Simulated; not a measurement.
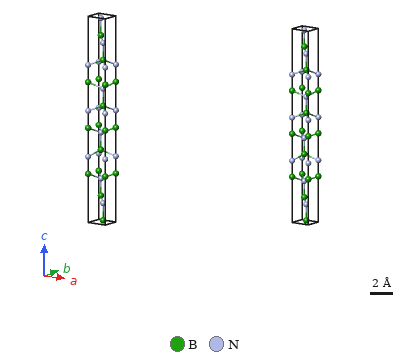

Two geometries of solid BN (a generated structure, set up in R3m) (coarse preliminary run), drawn at one scale. One is the start of a relaxation, the other its converged end. The picture is a ball-and-stick view of the conventional cell (3 times the calculation's cell), seen slightly off an axis. Lengths and directions refer to the drawn axes.

Theory: DFT PBE, scalar-relativistic, plane waves, PAW. Settings: plane-wave cutoff 420 eV; k-point mesh 12 × 12 × 12; occupations gaussian; smearing width 0.1 eV; no spin polarisation; cell and atoms relaxed; force threshold 0.04 eV/Å; at most 70 steps.

Which one is relaxed?

Answer. The left one is the relaxed one. An N atom moves most relative to the cell: 0.005 Å along −c. By element the largest moves are N 0.005 Å, B 0.004 Å. Cell: a = b 2.414 → 2.557 Å (+5.9 %), c 17.797 → 18.947 Å (+6.5 %). Volume +19.4 %. Among the contacts that change: B–N 1.481 → 1.582 Å. The space group stays R3m (No. 160). The energy falls by 242 meV per atom in 5 accepted moves (7 points after the start). Largest force component: 0.33 eV/Å at the start, 0.0016 eV/Å at the end. Pressure: 91.46 GPa at the start and 0.22 GPa at the end. At 2 points the geometry stayed and the basis and grid were re-selected for the new cell (energy shift of 13.9 meV per atom at most each time). The run took 87 s on 1 thread of Arm Neoverse V2, with other jobs on the host, peak memory 0.41 GiB.
